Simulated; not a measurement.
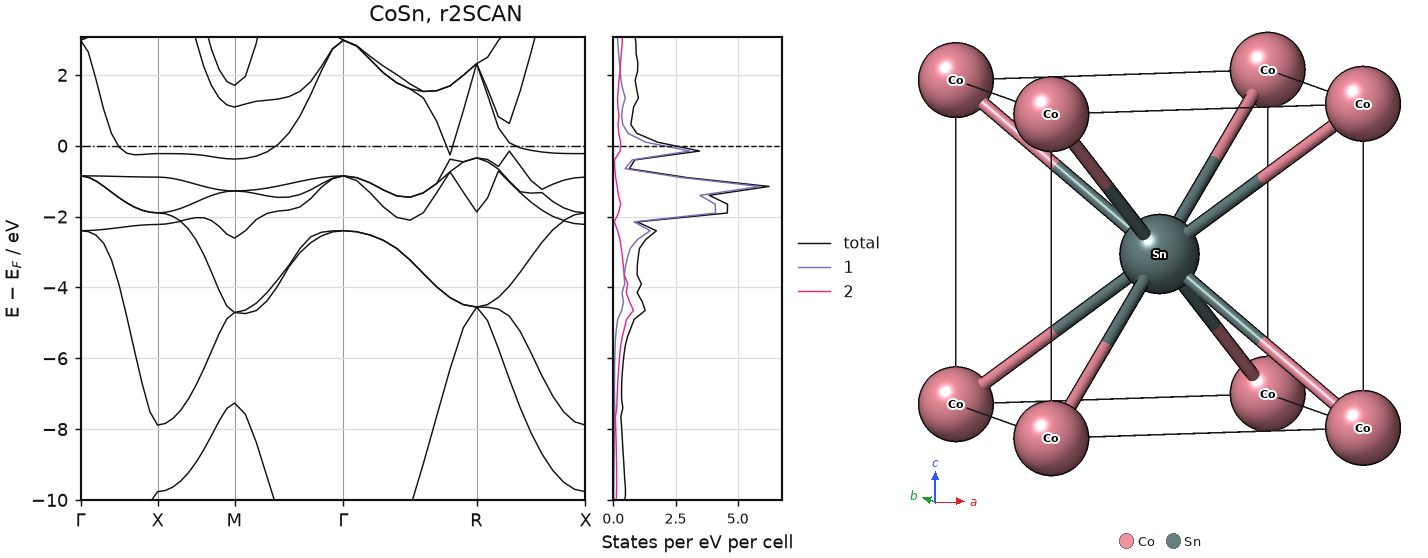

Band structure and density of states, beside the structure. Energies are counted from the Fermi level. The partial curves are projected on Löwdin-orthogonalised atomic shells.

Calculation on CoSn, space group Pm-3m (No. 221), 2 atoms in the cell; a = 3.10 Å, b = 3.10 Å, c = 3.10 Å, α = 90.00°, β = 90.00°, γ = 90.00°.

Computed with an electronic-structure code: DFT with r2SCAN, PAW plane waves, no spin polarisation, 11×11×11 k mesh.

The numbered curves are projections. Which is which? The candidates: Co 3d, Sn 5p.

Answer. 1 is Co 3d; 2 is Sn 5p.

Metal, semiconductor or insulator?

Answer. A metal: 1 band crosses the Fermi level along this path.

The run has no spin polarisation, so a magnetic state may lie lower. The structure was built from a prototype or by substitution, so it need not be a known phase.

Time and hardware: the run behind this (2 atoms in its input) needed 34 s on one thread (processor not recorded). The program was a development build.
